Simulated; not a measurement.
System: Na, space group Fm-3m (No. 225).

Starting cell:
```cif
data_structure
_symmetry_space_group_name_H-M 'P 1'
_symmetry_Int_Tables_number 1
_cell_length_a 3.8195
_cell_length_b 3.8195
_cell_length_c 3.8195
_cell_angle_alpha 60.000
_cell_angle_beta 60.000
_cell_angle_gamma 60.000
_cell_volume 39.40
loop_
_atom_site_label
_atom_site_type_symbol
_atom_site_fract_x
_atom_site_fract_y
_atom_site_fract_z
_atom_site_occupancy
Na1 Na 0.00000 0.00000 0.00000 1
```

One of the inputs:
```
crystal:
  lattice:
    - [0.0, 2.6643122726, 2.6643122726]
    - [2.6643122726, 0.0, 2.6643122726]
    - [2.6643122726, 2.6643122726, 0.0]
  atoms:
    - { symbol: Na, position: [0.0, 0.0, 0.0] }
hamiltonian:
  xc: revpbe
  pseudopotentials:
    kind: paw
    paw:
      Na: "pseudopotentials/Na.paw"
basis:
  ecutwfc: 420
  fft_grid_basis: typed
kpoints:
  mp_grid: { grid: [17, 17, 17], shift: [0, 0, 0] }
magnetization:
  spin_polarized: false
scf:
  occupations: { method: fermi_dirac, width: 0.1 }
output:
  stress: true
```

Computed with an electronic-structure code: plane-wave DFT, scalar-relativistic PAW made under PBE with cores redone for the functional, no dispersion; the given relaxed cell is scaled uniformly, energy at zero smearing counts from the unscaled cell, pressure at the given Fermi-Dirac smearing is positive in compression. Level: revPBE, no spin polarisation.

```csv
setting,value
wave cutoff,420 eV
smearing width,0.1 eV
k mesh,17×17×17
```

V(given) is 39.40 Å³/atom.

Predict the energy change per atom and pressure against V/V(given). The V/V(given) takes the values 0.88, 0.92, 0.96, 1.00, 1.04, 1.08, 1.12.

A third-order Birch–Murnaghan fit gives V0 = 39.40 Å³/atom, B0 = 6.95 GPa and B′ = 3.6. The energy change per atom is 14.95 meV at V/V(given) 0.88 and 10.32 meV at 1.12; the lowest computed point is at V/V(given) 1.00 (0.00 meV), in a single well. The pressure falls from 1.14 GPa at V/V(given) 0.88 to −0.62 GPa at 1.12, and changes sign near 1.00.

| V/V(given) | energy change per atom (meV) | pressure (GPa) |
| --- | --- | --- |
| 0.88 | 14.95 | 1.14 |
| 0.92 | 6.21 | 0.69 |
| 0.96 | 1.45 | 0.32 |
| 1.00 | 0.00 | 0.02 |
| 1.04 | 1.29 | −0.24 |
| 1.08 | 4.86 | −0.45 |
| 1.12 | 10.32 | −0.62 |

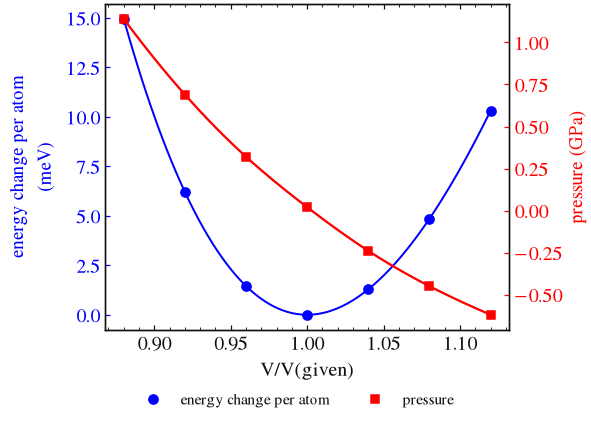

Cost: 7 timed runs behind this (revPBE equation of state) took 1.6 to 2.7 s of wall time each (median 1.7 s), on 2 threads (processor not recorded). The program was a development build.
